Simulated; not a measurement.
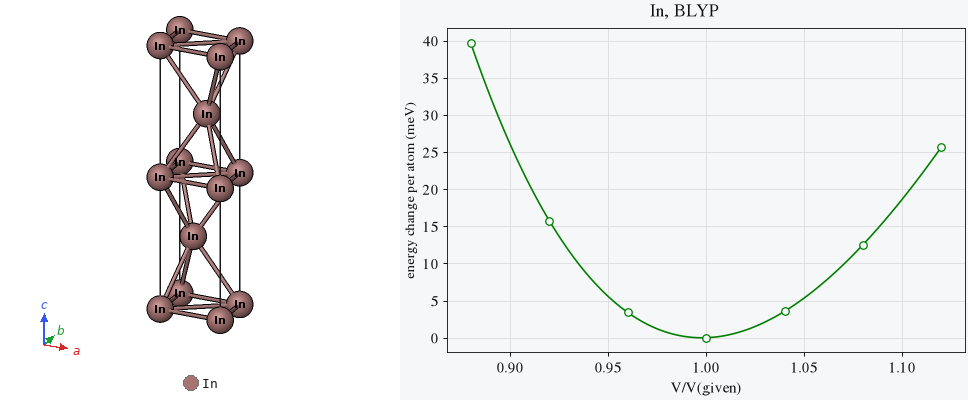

The figure shows the energy change per atom against V/V(given) for In, space group P6_3/mmc (No. 194). The conventional cell is drawn beside the plot.

The given structure:
```cif
data_structure
_symmetry_space_group_name_H-M 'P 1'
_symmetry_Int_Tables_number 1
_cell_length_a 3.5394
_cell_length_b 3.5394
_cell_length_c 11.4898
_cell_angle_alpha 90.000
_cell_angle_beta 90.000
_cell_angle_gamma 120.000
_cell_volume 124.65
loop_
_atom_site_label
_atom_site_type_symbol
_atom_site_fract_x
_atom_site_fract_y
_atom_site_fract_z
_atom_site_occupancy
In1 In 0.00000 0.00000 0.00000 1
In2 In 0.00000 0.00000 0.50000 1
In3 In 0.33333 0.66667 0.25000 1
In4 In 0.66667 0.33333 0.75000 1
```

Calculation: plane-wave DFT, scalar-relativistic PAW made under PBE with cores redone for the functional, no dispersion; the given relaxed cell is scaled uniformly, energy at zero smearing counts from the unscaled cell, pressure at the given Fermi-Dirac smearing is positive in compression. Level: BLYP, no spin polarisation.

wave cutoff 420 eV; smearing width 0.1 eV; k mesh 12×12×3.

V(given) is 31.16 Å³/atom.

From this curve and the settings, what does the calculation give for the pressure at the same points?

The pressure falls from 4.01 GPa at V/V(given) 0.88 to −1.86 GPa at 1.12, and changes sign near 1.00.

| V/V(given) | pressure (GPa) |
| --- | --- |
| 0.88 | 4.01 |
| 0.92 | 2.33 |
| 0.96 | 1.03 |
| 1.00 | 0.02 |
| 1.04 | −0.77 |
| 1.08 | −1.38 |
| 1.12 | −1.86 |

Run times: 7 timed runs behind this (BLYP equation of state; inputs of 4 atoms) took 9.1 to 13 s of wall time each (median 10 s), on 2 threads (processor not recorded). The program was a development build.
